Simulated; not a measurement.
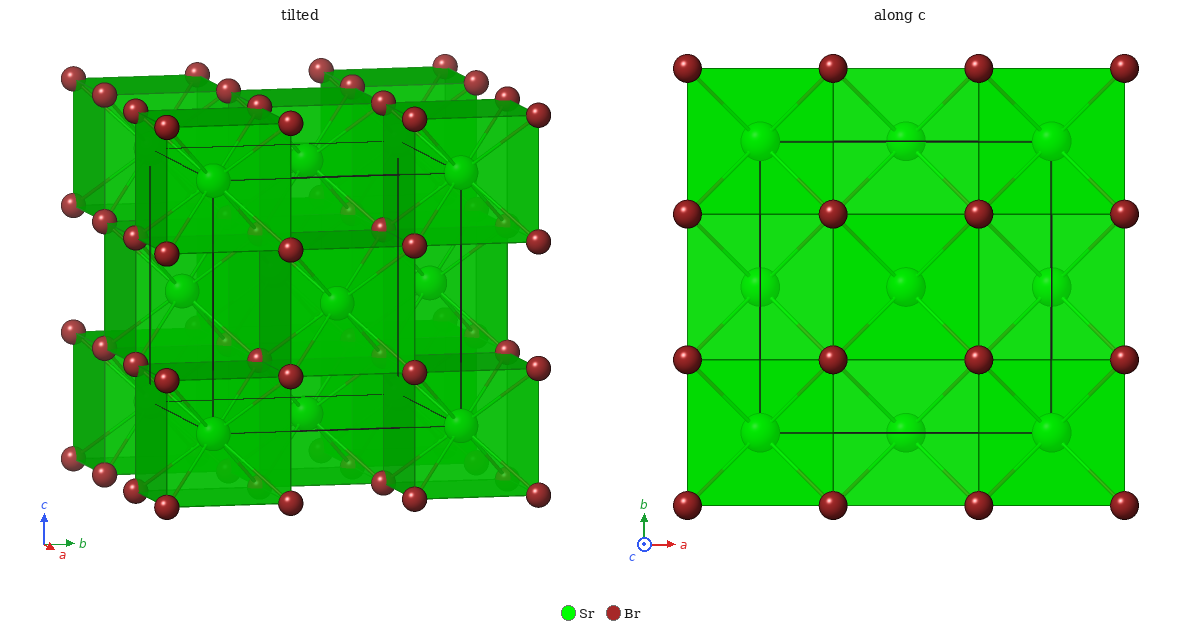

Polyhedral drawing of the structure, looking slightly off an axis and along the c axis. The edges of the conventional unit cell are marked. Some atoms of the next cells are drawn as well.

SrBr2, fluorite (CaF₂ type), space group Fm-3m (No. 225), a = 6.940 Å, b = 6.940 Å, c = 6.940 Å, α = 90.00°, β = 90.00°, γ = 90.00°. It derives from a structure type filled with these elements by a generator (whether the compound takes this form wasn't checked). The cell was then strained or its atoms displaced on purpose. The program was used for an electronic-structure calculation on it.

This one geometry was computed with an electronic-structure code (DFT, plane waves, PAW) at three levels of theory: r2SCAN, PBE and HSE06.

How does the band gap change with the level of theory?

PBE: a gap of 4.23 eV, direct; r2SCAN: a gap of 4.71 eV, direct; HSE06: a gap of 5.34 eV, direct.

Collect the results in a table.

| level | cutoff (eV) | k-mesh of the run's cell | gap (eV) | pressure (GPa) |
| --- | --- | --- | --- | --- |
| r2SCAN | 500 | 6×6×6 | 4.71 | 9.3 |
| PBE | 420 | 6×6×6 | 4.23 | 9.6 |
| HSE06 | 420 | 4×4×4 | 5.34 | 9.1 |

Gaps are taken on the k-mesh, the band path or extra points of each run.

Wall times with 3 atoms in the input: PBE single point, 1.8 s; r2SCAN single point, 4.1 s; HSE06 single point, 36 s. They ran on 4 threads (processor not recorded). The times give a sense of scale, and aren't a controlled comparison. The program was a development build.
